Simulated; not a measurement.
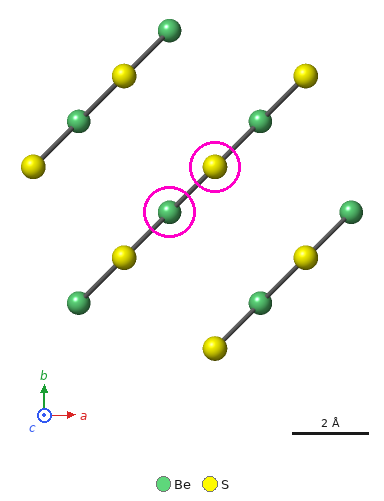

Perfect BeS. The picture is a ball-and-stick view of the atoms within 5.4 Å of one point, in a slice 3.4 Å thick across the line of sight, seen along the c axis.

The calculation used DFT, PBEsol, PAW, plane waves. Set-up: plane-wave cutoff 420 eV; k-point mesh 1 × 1 × 1; mesh shifted by (0.25, 0.25, 0.25); no spin polarisation. Fermi-Dirac smearing of 0.01 eV. The axes drawn are those of the host's conventional cell.

A sulfur atom is replaced by beryllium and a beryllium atom is replaced by sulfur, the two sites 2.1 Å apart at the ringed places, in charge state 0. The supercell has 64 sites, and the atoms are relaxed at the host's cell.

> Predict the relaxed surroundings of the defect.

In the host the S atom has 4 Be at 2.09 Å; the Be atom ends with 2 S at 1.98 to 2.11 Å. In the host the Be atom has 4 S at 2.09 Å; the S atom ends with 1 Be at 1.98 Å, 2 S at 2.23 Å. Of the host's atoms, a sulfur atom moves furthest from its site, by 0.50 Å. The Be atom itself moves about 1.35 Å from where it was put, the exact value depending on how a shift of the host is counted. The S atom itself moves about 1.04 Å from where it was put, the exact value depending on how a shift of the host is counted.

The relaxed defect, seen from the same direction:

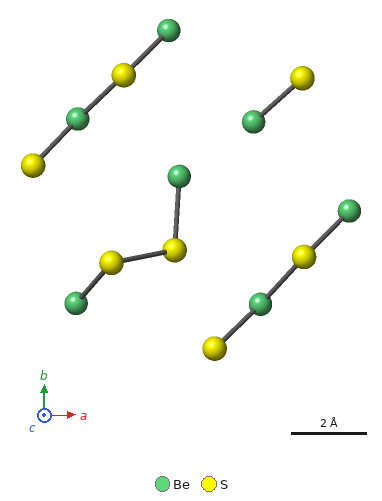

The PBEsol relaxation behind this (64 atoms in its input) took 33 s on 8 threads of Intel Xeon 6975P-C. Command: `dft run in.yaml --threads 8 --pin off --max-ram 13300MiB --runs-dir r --events-out ev --progress --plain`. The machine was shared, so the time is rough. The program was a development build.
